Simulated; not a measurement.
**Run report: TiO, geometry relaxation**

TiO (F-43m, 2 atoms in the cell), computed with DFT r2SCAN+U, scalar-relativistic, plane waves, PAW, Ueff = 4 eV on Ti d, no spin polarisation.

The structure was built on a prototype by a generator; it need not be a known phase. It belongs to a series of runs on one base structure; here: no spin polarisation.

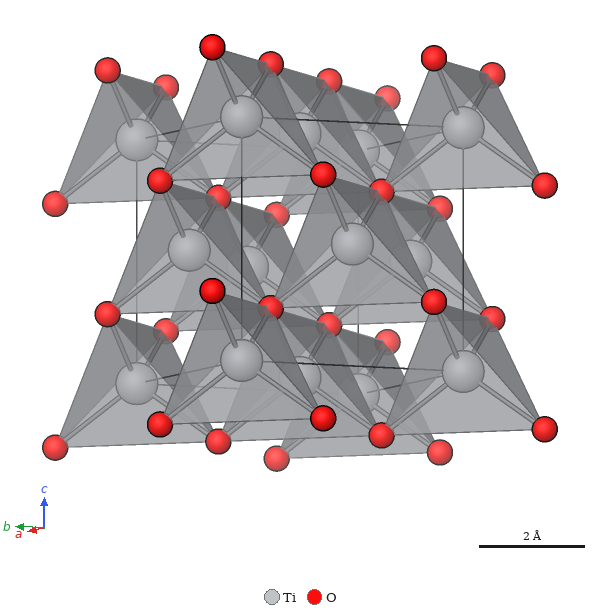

Fig. 1: The starting structure (polyhedral view of the cell 4 times as large as that of the calculation, set on its symmetry axes, seen at an oblique angle; polyhedra are completed across the faces of the cell). An atom can appear more than once, as a periodic image.

## Results in brief

| quantity | value |
| --- | --- |
| outcome | converged |
| space group (tolerance 0.01 Å) | F-43m (216) |
| electrons treated | 18 |
| free energy | −3071.4216 eV |
| Fermi energy | 13.371 eV |
| gap on the k-point mesh | none (metallic) |
| pressure | −0.05 GPa |
| final volume | 25.44 Å³ |
| largest force (length of the vector) at the end | under 0.001 eV/Å |
| final cell | a = 3.301 Å, b = 3.301 Å, c = 3.301 Å, α = 60.00°, β = 60.00°, γ = 60.00° |
| hardware | 1 thread of AMD EPYC (Zen 5), 32 GiB of memory available, shared host |
| wall time | 11 s |
| peak memory | 0.53 GiB |

## Input file
```yaml
crystal:
  lattice:
    - [0.0, 2.334231241, 2.334231241]
    - [2.334231241, 0.0, 2.334231241]
    - [2.334231241, 2.334231241, 0.0]
  atoms:
    - { symbol: Ti, position: [0.0, 0.0, 0.0] }
    - { symbol: O, position: [0.25, 0.25, 0.25] }
basis:
  ecutwfc: 500
kpoints:
  mp_grid: { grid: [16, 16, 16] }
hamiltonian:
  xc: r2scan
  hubbard: { sites: [{ species: Ti, l: d, u_eff: 4.0 }] }
scf:
  occupations: { method: gaussian, width: 0.1 }
output:
  forces: true
  stress: true
  eigenvalues: true
  write_density: true
  write_potential: true
  elf: true
  volumetric_format: npy
relax:
  adjacent_minimum: "off"
  f_tol: 0.01
  max_steps: 60
  cell: { stress_tol: 0.05 }
```

Run as:
```bash
dft run input.yaml --threads 1 --pin off --max-ram 2560MiB --backend cpu --events-out ev --progress --plain --runs-dir out
```

## Log
```
Ti: projections on atomic orbitals take those of the free atom [Ne] 3s2 3p6 3d2 4s2, of charge +0.00 (hamiltonian.pseudopotentials.projection_atoms); the dataset's partial waves leave at most 4.1e-7 of an orbital's norm unspanned inside its sphere
O: projections on atomic orbitals take those of the free atom [He] 2s2 2p4, of charge +0.00 (hamiltonian.pseudopotentials.projection_atoms); the dataset's partial waves leave at most 1.9e-8 of an orbital's norm unspanned inside its sphere
Engine: dft, x86_64-unknown-linux-gnu
Pseudopotentials: kind: paw
Pseudopotential: Ti, paw, valence charge 12, recommended cutoff 500 eV (meta_gga), Ti.paw
Pseudopotential: O, paw, valence charge 6, recommended cutoff 500 eV (meta_gga), O.paw
Functional definition: r2SCAN
  parameter k0 = 0.174
  parameter k1 = 0.065
  parameter a1 = 4.9479
  exchange = r2scan_x(k0 = k0, k1 = k1, a1 = a1)
  correlation = r2scan_c
Crystal: 2 atoms, lattice volume = 25.437 Å³
Basis set: ecut = 500 eV, 645 PW (Γ), exchange–correlation on 100×100×100 points (64 copies of the dense FFT grid, shifted against one another)
Bands: 13, of which v1, the nominal top of the filled ones, is band 9 counted from 1 (8 counted from 0)
Symmetry: 24 space group operations
Space group: F-43m (ITA 216), of the structure as read, at distance tolerance 2.9e-5 Å
k-points: 145 of 4096 (time reversal used)
Non-local potential: Ti, projectors of the file, l = 0: 3, l = 1: 2, l = 2: 3, l = 3: 1
Non-local potential: O, projectors of the file, l = 0: 2, l = 1: 2, l = 2: 1
PAW form: soft (Blöchl's): semilocal exchange-correlation on the pseudo side does not see the compensation charge
PAW frozen core: Ti, regenerated for the run's functional (the file was generated under x = pbe(κ = 0.804, μ = 0.2195149727645171), c = pbe(β = 0.06672455060314922))
PAW frozen core: O, regenerated for the run's functional (the file was generated under x = pbe(κ = 0.804, μ = 0.2195149727645171), c = pbe(β = 0.06672455060314922))
PAW one-centre angular grid: Ti, 590 points (default); XC on 160 Gauss nodes
PAW one-centre angular grid: O, 302 points (default); XC on 160 Gauss nodes
Initial density: superposition of atomic densities (chi_scale 0.1, normalization cell, long waves kept (reshape's long-wave potential 0.00 eV rms))
Initial wavefunctions: pseudopotential atomic-orbital guess
Functional: x = r2scan, c = r2scan; τ floored in thin density (d = 2e-4 eV/Å³)
iter 1 solved again at ethr=1.26e-3 eV; its pass at ethr=3.10e-3 eV (dr2=2.26e-1 eV) is discarded
SCF iter   1: F=—  HF=-3070.834022 eV  |F-HF|=—  |Δ(HF+E_count)|=         —  Δρ=3.98e-2  dr2=2.27e-1  dr2_τ=7.76e-2  ethr=1.26e-3  ⟨swp⟩=1.0  Hψ=12326  notcnv=0
preconditioner: auto → none  [metal: Δε(μ)=0.008 eV  Ē_g=10.693 eV  σ=0.100 eV  W_gap=0.04  n_scr=8 (ndim 8)  ℏωp=23.3 eV  f_vac=0.000  D(μ)=2.51/eV (n_scr^D=26)  sad-step TF]
SCF iter   2: F=—  HF=-3071.183350 eV  |F-HF|=—  |Δ(HF+E_count)|=   3.49e-1  Δρ=2.89e-2  dr2=1.45e-1  dr2_τ=5.94e-3  ethr=1.26e-3  ⟨swp⟩=2.0  Hψ=2476  notcnv=0
SCF iter   3: F=—  HF=-3071.497385 eV  |F-HF|=—  |Δ(HF+E_count)|=   3.14e-1  Δρ=4.40e-2  dr2=4.68e-1  dr2_τ=3.90e-2  ethr=8.07e-4  ⟨swp⟩=3.1  Hψ=4017  notcnv=0
SCF iter   4: F=—  HF=-3071.417764 eV  |F-HF|=—  |Δ(HF+E_count)|=   7.96e-2  Δρ=7.77e-3  dr2=9.77e-3  dr2_τ=1.94e-3  ethr=8.07e-4  ⟨swp⟩=2.5  Hψ=4296  notcnv=0
SCF iter   5: F=—  HF=-3071.421708 eV  |F-HF|=—  |Δ(HF+E_count)|=   3.94e-3  Δρ=3.63e-3  dr2=3.51e-3  dr2_τ=1.70e-4  ethr=5.43e-5  ⟨swp⟩=2.0  Hψ=2492  notcnv=0
SCF iter   6: F=—  HF=-3071.421458 eV  |F-HF|=—  |Δ(HF+E_count)|=   2.50e-4  Δρ=1.70e-3  dr2=7.45e-4  dr2_τ=3.66e-5  ethr=1.95e-5  ⟨swp⟩=1.9  Hψ=2014  notcnv=0
SCF iter   7: F=—  HF=-3071.421565 eV  |F-HF|=—  |Δ(HF+E_count)|=   1.07e-4  Δρ=4.33e-4  dr2=4.06e-5  dr2_τ=1.97e-6  ethr=4.14e-6  ⟨swp⟩=2.3  Hψ=2238  notcnv=0
SCF iter   8: F=—  HF=-3071.421591 eV  |F-HF|=—  |Δ(HF+E_count)|=   2.54e-5  Δρ=1.60e-4  dr2=6.01e-6  dr2_τ=2.89e-7  ethr=2.25e-7  ⟨swp⟩=2.6  Hψ=2480  notcnv=0
SCF iter   9: F=—  HF=-3071.421592 eV  |F-HF|=—  |Δ(HF+E_count)|=   1.61e-6  Δρ=3.24e-5  dr2=2.23e-7  dr2_τ=1.32e-8  ethr=3.34e-8  ⟨swp⟩=2.6  Hψ=2495  notcnv=0
SCF iter  10: F=-3071.421593 eV  HF=-3071.421593 eV  |F-HF|=2.04e-10  |Δ(HF+E_count)|=   1.24e-7  Δρ=2.44e-6  dr2=1.17e-9  dr2_τ=7.15e-11  ethr=5.56e-10  ⟨swp⟩=7.5  Hψ=9793  notcnv=0
SCF 1 converged in 10 iterations: F = -3071.421593 eV  dr2 = 1.17e-9
  greatest PAW one-centre occupation: 1.001 electrons in one spin orbital (limit 2), on the Ti atom at site 0 (counted from 0), in its partial waves of l = 1
relax step   1: F+E_penalty+E_count = -3071.42159254 eV  Δ(F+E_penalty+E_count) = +0.000e0 eV  max|allowed force component| = 1.052e-16 eV/Å  Δτ_max = 0.0000 Å  P = -0.045 GPa  Ω = 25.437 Å³  (10 SCF iters, dr2 threshold 1.00e-7 eV, accepted)
Initial density: handed on by an earlier stage of this run
Initial wavefunctions: pseudopotential atomic-orbital guess (no wavefunctions were taken with the density)
iter 1 solved again at ethr=9.23e-10 eV; its pass at ethr=3.10e-3 eV (dr2=1.66e-7 eV) is discarded
SCF iter   1: F=—  HF=-3071.421593 eV  |F-HF|=—  |Δ(HF+E_count)|=         —  Δρ=2.39e-6  dr2=1.10e-9  dr2_τ=6.75e-11  ethr=9.23e-10  ⟨swp⟩=2.9  Hψ=14942  notcnv=0
preconditioner: auto → none  [metal: Δε(μ)=0.011 eV  Ē_g=10.707 eV  σ=0.100 eV  W_gap=0.06  n_scr=8 (ndim 8)  ℏωp=23.3 eV  f_vac=0.000  D(μ)=0.90/eV (n_scr^D=8)]
SCF iter   2: F=—  HF=-3071.421593 eV  |F-HF|=—  |Δ(HF+E_count)|=  4.17e-10  Δρ=2.16e-6  dr2=1.04e-9  dr2_τ=1.16e-10  ethr=6.13e-12  ⟨swp⟩=2.2  Hψ=3036  notcnv=0
SCF iter   3: F=—  HF=-3071.421593 eV  |F-HF|=—  |Δ(HF+E_count)|=  8.46e-11  Δρ=1.08e-6  dr2=2.07e-10  dr2_τ=2.11e-11  ethr=5.77e-12  ⟨swp⟩=2.1  Hψ=2559  notcnv=0
SCF iter   4: F=—  HF=-3071.421593 eV  |F-HF|=—  |Δ(HF+E_count)|=  1.24e-10  Δρ=3.50e-7  dr2=2.00e-11  dr2_τ=7.96e-13  ethr=1.15e-12  ⟨swp⟩=2.0  Hψ=2427  notcnv=0
SCF iter   5: F=-3071.421593 eV  HF=-3071.421593 eV  |F-HF|=1.36e-12  |Δ(HF+E_count)|=  1.91e-11  Δρ=7.01e-8  dr2=5.14e-13  dr2_τ=4.72e-14  ethr=1.00e-12  ⟨swp⟩=5.1  Hψ=6840  notcnv=0
SCF 2 converged in 5 iterations: F = -3071.421593 eV  dr2 = 5.14e-13
relax step   2: F+E_penalty+E_count = -3071.42159254 eV  Δ(F+E_penalty+E_count) = -7.103e-10 eV  max|allowed force component| = 9.830e-17 eV/Å  Δτ_max = 0.0000 Å  P = -0.045 GPa  Ω = 25.437 Å³  stress off target by 4.52e-2 GPa  SCF on the basis re-selected at this cell (its energy is not comparable with the rows above)  (5 SCF iters)
```

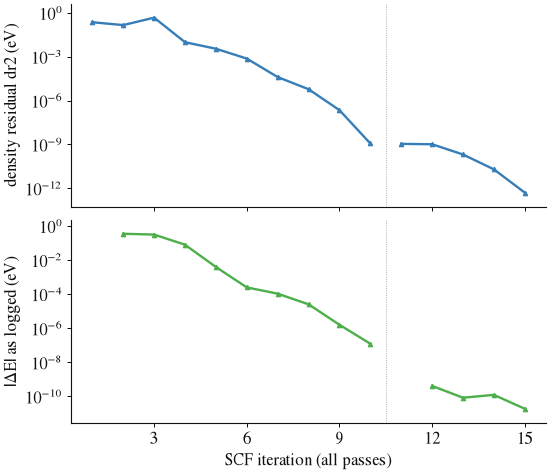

Fig. 2: Convergence of the self-consistent field: density residual dr2 and size of the energy change against the SCF iteration. The dotted lines part the SCF passes of the relaxation: geometry steps, rejected trials and re-solves on a re-selected basis. The passes take 10 and 5 iterations.

```
basis re-selected at this cell: Δ(F+E_penalty+E_count) = -7.103e-10 eV, ΔP = +0.000 GPa vs the last step (what re-selecting the basis moved, of the pressure what is left beyond the Pulay correction that the steps carried, after the strain that the cell walked since its last selection, with what the two solves' SCF thresholds leave and, on support functions, any second-order correction that the steps lacked; it is no measure of the basis error at this ecutwfc). This SCF's stress stands 4.52e-2 GPa from its target on what of the cell is left free (relax.cell.stress_tol is 5.00e-2 GPa) and its largest allowed force component is 9.83e-17 eV/Å (relax.f_tol is 1.00e-2 eV/Å): within both
SCF converged after 5 iterations
Free energy (F): -3071.421593 eV
Harris-Foulkes:  -3071.421593 eV  (|F-HF|=1.36e-12)
Internal energy: -3071.417094 eV  (E = F + TS)
E sigma→0 (E₀):  -3071.419343 eV
Entropy (-TS):   -0.004499 eV (-2.249 meV/atom)
Fermi energy:    13.371394 eV
--- Per-component energies (eV) ---
  E_band       = -198.762738
  E_kinetic    = 448.434209
  E_local      = -1221.726410  (includes V_loc(G=0)·N_el)
  E_nonlocal   = 53.148535
  E_hartree    = 478.762116
  E_xc         = -166.689866
  E_vxc        = -238.872015  (∫ρ·V_xc dr)
  E_hubbard    = 3.397060  (on-site DFT+U / exact-exchange correction)
  E_vhub       = 1.833666  (the Hubbard potential's part of the band-sum identity)
  E_paw        = -1215.603656  (= ΣΔE_a)
  E_vpaw       = -214.935695  (= ΣTr[D̂ρ^β])
  E_aug_tail   = 0.001224  (compensation charges beyond the density's cutoff)
  E_vtau       = 15.829521  (kinetic-family band-sum trace: ∫τ·v_τ [+ j·A + Jᵃ·Aᵃ] dr)
  E_ewald      = -1450.854908
  E_core_change = -0.285398  (= ΣΔE_core)
  E_smearing   = -0.004499  (= −TS)
  E_closure    = -0.000000  (closes the sum)
  Σ components = -3071.421593   (vs F -3071.421593, Δ=0.00e0)
--- Forces (eV/Å), atoms counted from 1 ---
  atom   1  Ti    -0.00000000     0.00000000     0.00000000
  atom   2  O      0.00000000    -0.00000000    -0.00000000
  max |Σ_I F_I| component: 1.36e-16 eV/Å
--- Stress (GPa, compression-positive) ---
       -0.045216      -0.000000      -0.000000
        0.000000      -0.045216      -0.000000
        0.000000      -0.000000      -0.045216
  P = ⅓ Tr σ = -0.0452 GPa (-0.452 kbar)
--- Band table (eV; the first three rows and the last of 145) ---
  k-point 0: bands = ["-48.5673", "-23.6214", "-23.6214", "-23.6214", "-9.5501", "5.5589", "5.5589", "5.5589", "11.5177", "14.4972", "14.4972", "15.9123", "15.9123"]
  k-point 1: bands = ["-48.5661", "-23.6333", "-23.6228", "-23.6228", "-9.5268", "5.4953", "5.5768", "5.5768", "11.6975", "14.4479", "14.4479", "15.8391", "15.9387"]
  k-point 2: bands = ["-48.5626", "-23.6671", "-23.6268", "-23.6268", "-9.4613", "5.3400", "5.6273", "5.6273", "12.1788", "14.3343", "14.3343", "15.6484", "15.9847"]
  k-point 144: bands = ["-48.5247", "-23.8793", "-23.7674", "-23.7133", "-8.7950", "5.4277", "5.8811", "6.4323", "11.1785", "13.3095", "14.4834", "15.1127", "15.7224"]
Occupation matrices written to [file]
--- Relaxed structure (1 steps of the walk, 1 accepted, 1 SCFs on fresh bases) ---
  F+E_penalty+E_count = -3071.42159254 eV   max|allowed force component| = 9.830e-17 eV/Å   (the final SCF, on the basis selected at the relaxed cell)
  cell:  # Å, volume = 25.4368 Å³
    - [0.0, 2.334231241, 2.334231241]
    - [2.334231241, 0.0, 2.334231241]
    - [2.334231241, 2.334231241, 0.0]
  atoms:
    - { symbol: Ti, position: [0.0, 0.0, 0.0] }
    - { symbol: O, position: [0.25, 0.25, 0.25] }
```

## Trajectory as extended XYZ (Å, eV, eV/Å), 2 frames, from step=1 to step=2
```
2
Lattice="0.0000 2.3342 2.3342 2.3342 0.0000 2.3342 2.3342 2.3342 0.0000" Properties=species:S:1:pos:R:3:forces:R:3 step=1 energy=-3071.42159 pressure_GPa=-0.05
Ti    0.0000    0.0000    0.0000    0.0000   0.0000   0.0000
O     1.1671    1.1671    1.1671    0.0000   0.0000   0.0000
2
Lattice="0.0000 2.3342 2.3342 2.3342 0.0000 2.3342 2.3342 2.3342 0.0000" Properties=species:S:1:pos:R:3:forces:R:3 step=2 energy=-3071.42159 pressure_GPa=-0.05
Ti    0.0000    0.0000    0.0000    0.0000   0.0000   0.0000
O     1.1671    1.1671    1.1671    0.0000   0.0000   0.0000
```

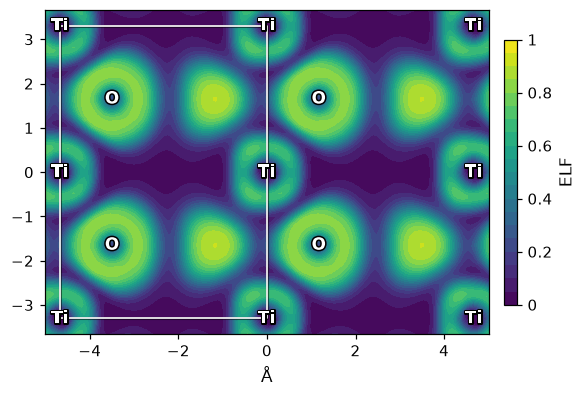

Fig. 3: ELF on the (110) plane of the conventional cell. Ti–O (2.02 Å): the ELF is about 0.20 at the midpoint; a polar contact without a shared pair, in a metal.The strong features right at Ti lie inside the PAW spheres (semicore, d or f shells) and say nothing about bonding. In a PAW calculation such maps are meaningful between the atoms, not at the nuclei.

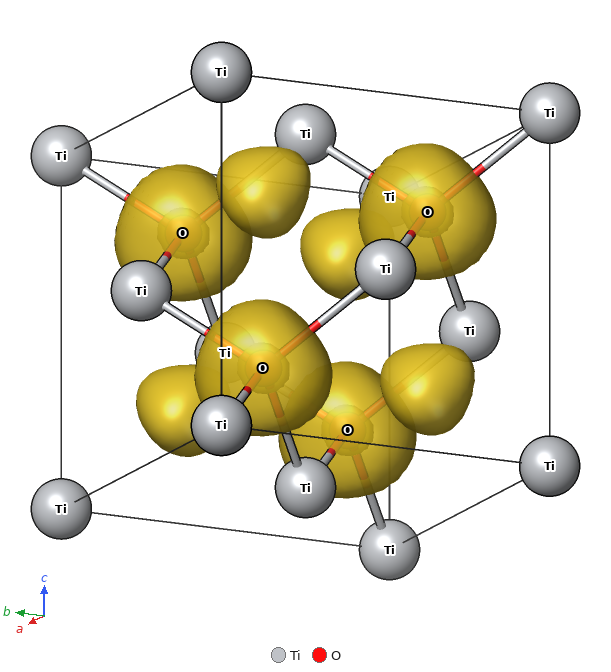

Fig. 4: Isosurface of the ELF at 0.65 (yellow), seen at an oblique angle. Core shells and regions of very low density are left out. Sticks mark near contacts. The outline is the cell set on symmetry axes. Along the contacts the grid gives the following. Ti–O (2.02 Å): the ELF is about 0.20 at the midpoint; no shared pair; the contact is polar.
